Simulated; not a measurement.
A structure file:

Space group Cmmm (No. 65). a = 4.025 Å, b = 7.048 Å, c = 3.908 Å, α = 90.00°, β = 90.00°, γ = 90.00°
```
atom  site  symmetry       x       y       z
  Tb    2a       mmm  0.0000  0.0000  0.0000
  Si    4j       m2m  0.0000  0.3338  0.5000
```

Question: What does this file describe?

Answer: The solid is TbSi₂. Strictly the space group is Cmmm (No. 65, within 0.01 Å). It is a distorted form of a primitive hexagonal structure, space group P6/mmm (No. 191) within 0.25 Å: AlB₂ type. One cell contains 2 Tb, 4 Si, 6 atoms in all. Tb is coordinated by twelve Si at 3.04 to 3.06 Å. Si is coordinated by six Tb and three Si (3.04 to 3.06 Å to Tb, 2.33 to 2.34 Å to Si). The bonds build a three-dimensional framework.

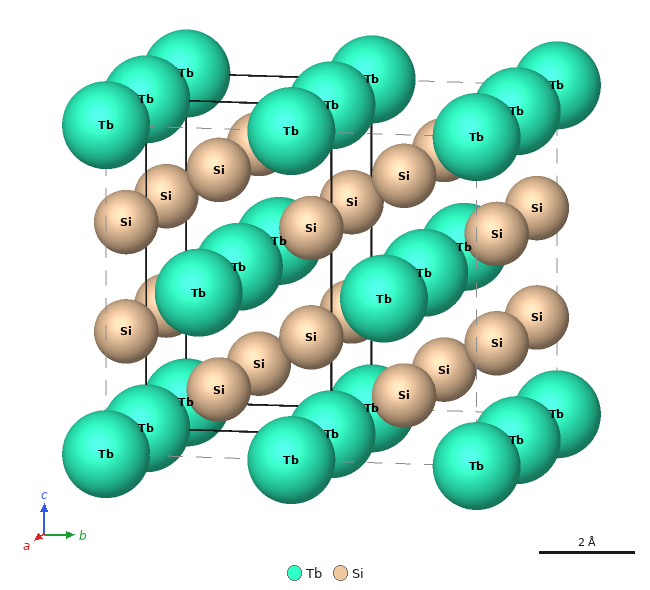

Shown here is a spheres-only view of the crystal, taken slightly off an axis. Solid lines give the unit cell, repeated here 2×2×1 times. Colours: terbium teal, silicon light orange.

The cell started as a structure type known for this compound. The cell was then strained or its atoms displaced on purpose. It was set up as input for a calculation with the program.

The PBE fixed-volume relaxation behind this (6 atoms in its input) was stopped at its time limit after 69 s of wall time on 2 threads of Arm Neoverse V1, with a peak memory of 1 GiB. The host was shared with other jobs. The program was a development build.
